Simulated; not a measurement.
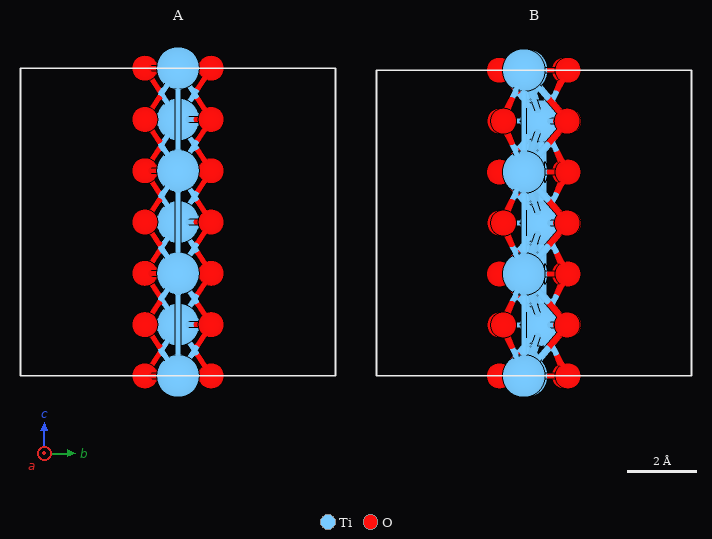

Two geometries of a wire of composition TiO$_{2}$, drawn at one scale. One is the start of a relaxation, the other its converged end. Style: ball-and-stick. Shown: the 3 repeat of the cell, with the vacuum cut short, along the a axis.

Method: DFT PBE, scalar-relativistic, plane waves, PAW. Settings: plane-wave cutoff 420 eV; k-point mesh 1 × 1 × 18; occupations gaussian; smearing width 0.05 eV; collinear spin; cell relaxed at fixed a, b, alpha, beta, gamma; force threshold 0.02 eV/Å; at most 45 steps.

Question: Which one is relaxed?

Answer: Structure B is the relaxed one. Case: zigzag ribbon, 4 formula units a period, edge spins parallel. The largest moves relative to the layer's centre, 0.30 Å, are those of Ti atoms. Largest moves by element: Ti 0.30 Å, O 0.08 Å. Along the periodic axis the drawn cell goes c 8.968 → 8.910 Å (−0.7 %). Among the contacts that change: O–Ti 1.977 → 2.167 Å, O–Ti 1.977 → 1.826 Å, O–Ti 1.977 → 2.111 Å, Ti–Ti 2.989 → 3.105 Å. Bond angles that change, for instance: Ti–O–Ti 98.2° → 107.6°, Ti–O–Ti 98.2° → 89.4°, Ti–O–Ti 98.2° → 90.7°. Over 8 accepted moves (10 points after the start) the energy falls by 1.531 eV per cell of the calculation. The largest force component goes from 3.9 to 0.011 eV/Å. The line search rejected the trial step at point 5 of the run, counted from 0. At 1 point the geometry stayed and the basis and grid were re-selected for the new cell (energy shift of 3.5 meV per cell of the calculation at most each time). The program noted that the starting moments weren't kept. The run took 2.3 min on 4 threads of Intel(R) Xeon(R) 6975P-C (Granite Rapids), with other jobs on the host, peak memory 1.7 GiB.
